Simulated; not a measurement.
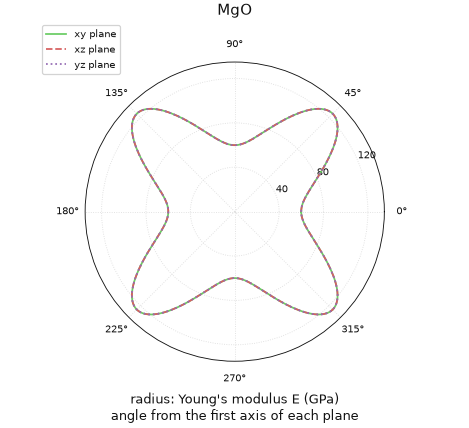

Method: elastic stress-strain coefficients at zero temperature from small strains of the given cell, Voigt order xx yy zz yz xz xy, Cartesian axes of the cell vectors; plane waves with PAW datasets, Γ-centred k mesh. Level: PBE, no spin polarisation.

wave cutoff 420 eV; k mesh 8×8×8; occupations fixed; ions relaxed; strain amplitude 0.002.

Structure:
```
CELL_PARAMETERS angstrom
0.00000 2.30621 2.30621
2.30621 0.00000 2.30621
2.30621 2.30621 0.00000
ATOMIC_POSITIONS crystal
Mg 0.00000 0.00000 0.00000
O 0.25000 0.25000 0.25000
```

**Figure.** Young's modulus as a function of direction in the xy, xz and yz planes for MgO, space group F-43m (No. 216) (cell built by us, not taken from a database).

Over all directions E runs from 60 to 196 GPa, a ratio of 3.3, a strong anisotropy. E is 60 GPa along x, y and z alike, and 196 GPa along the body diagonal x + y + z. The Hill averages are K = 114 GPa and G = 47 GPa, Poisson's ratio 0.32; K/G = 2.41.

Input file:
```
crystal:
  lattice:
    - [0.0, 2.3062147631, 2.3062147631]
    - [2.3062147631, 0.0, 2.3062147631]
    - [2.3062147631, 2.3062147631, 0.0]
  atoms:
    - { symbol: Mg, position: [0.0, 0.0, 0.0] }
    - { symbol: O, position: [0.25, 0.25, 0.25] }
basis:
  ecutwfc: 420
kpoints:
  mp_grid: { grid: [8, 8, 8] }
hamiltonian:
  xc: pbe
scf:
  occupations: { method: fixed }
output:
  forces: true
  stress: true
  eigenvalues: true
  polarization: {}
elastic:
  mode: relaxed_ion
  stencil: two_point
```

Run as:
```bash
dft run input.yaml --threads 1 --pin off --max-ram 2048MiB --backend cpu --events-out ev --progress --plain --runs-dir out
```

Time and hardware: the PBE elastic-constant run behind this (2 atoms in its input) took 36 s of wall time on one thread of Arm Neoverse V1, with a peak memory of 0.31 GiB. The host was shared, so the time is rough. The program was a development build.
